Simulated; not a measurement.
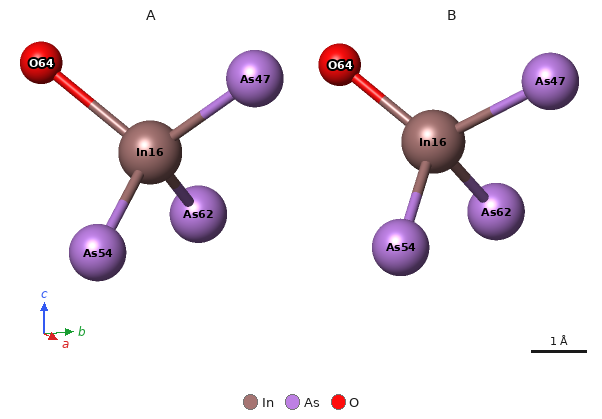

Two geometries of a defect cell of composition In$_{32}$As$_{31}$O (cell charge −1), drawn at one scale. One is the start of a relaxation, the other its converged end. The picture is a ball-and-stick view of the atoms within 4.2 Å of the atom that moves most (axes of the cell of the calculation (origin shifted)), seen slightly off an axis.

Theory: DFT, PBEsol, PAW, plane waves. Set-up: plane-wave cutoff 420 eV; k-point mesh 1 × 1 × 1; mesh shifted by (0.25, 0.25, 0.25); no spin polarisation; atoms relaxed in a fixed cell; force threshold 0.03 eV/Å; at most 80 steps.

Which geometry has the lower energy?

Structure B is the relaxed one. After 5 geometry steps the energy has fallen by 1.753 eV per cell of the calculation. The largest force component goes from 1.2 to 0.017 eV/Å. The largest moves, 0.39 Å, are those of In16 and In24. In16 goes along [−2 −3 2]. By element the largest moves are In 0.39 Å, As 0.14 Å, O 0.10 Å. The cell doesn't change. Among the contacts that change: In16–O64 2.661 → 2.302 Å, In16–As47 2.634 → 2.705 Å, In16–As62 2.625 → 2.676 Å, In16–As54 2.694 → 2.677 Å. Bond angles that change, for instance: As47–In16–As54 109.6° → 101.1°, As54–In16–As62 110.7° → 104.0°. The run took 12 s on 1 × NVIDIA GB300 Max-Q with 8 threads of Arm Neoverse-V2, peak memory 2.4 GiB.

Limits of the set-up: the cell is charged, on a uniform background, and energies carry no finite-size correction.
